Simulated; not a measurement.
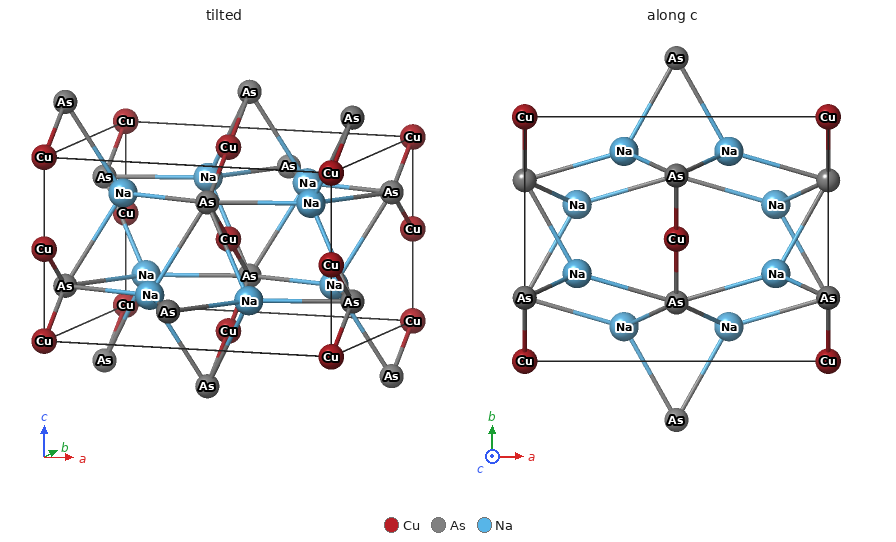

Drawn in the ball-and-stick manner and seen slightly off an axis and along the c axis. Atoms at the boundary of the conventional unit cell (the box) are drawn once for each face, edge or corner they touch. Some neighbours outside the box are added.

Na2CuAs, space group Cmcm (No. 63), a = 8.84 Å, b = 7.11 Å, c = 5.40 Å, α = 90.00°, β = 90.00°, γ = 90.00°.

Run with DFT, PAW plane waves, PBEsol and these settings: plane waves up to 420 eV, k-points about 0.23 Å⁻¹ apart, Gaussian smearing of 0.046 eV, no spin polarisation.

Metal or not?

A semiconductor at this level, with a gap of 0.61 eV on the k-mesh (the true edges may lie between mesh points, so the gap can be somewhat smaller).

How far is the cell from zero pressure?

The computed pressure is -0.5 GPa (stretched: it would shrink). The stress isn't hydrostatic: its largest component is 1.0 GPa in size.

Provenance: a generated cell, made by putting these elements into a known structure type (the compound may or may not exist in this form); not relaxed. It went into a calculation with the program.

Run time: the run behind this (8 atoms in its input) took 1.8 min on one thread (processor not recorded). The program was a development build.
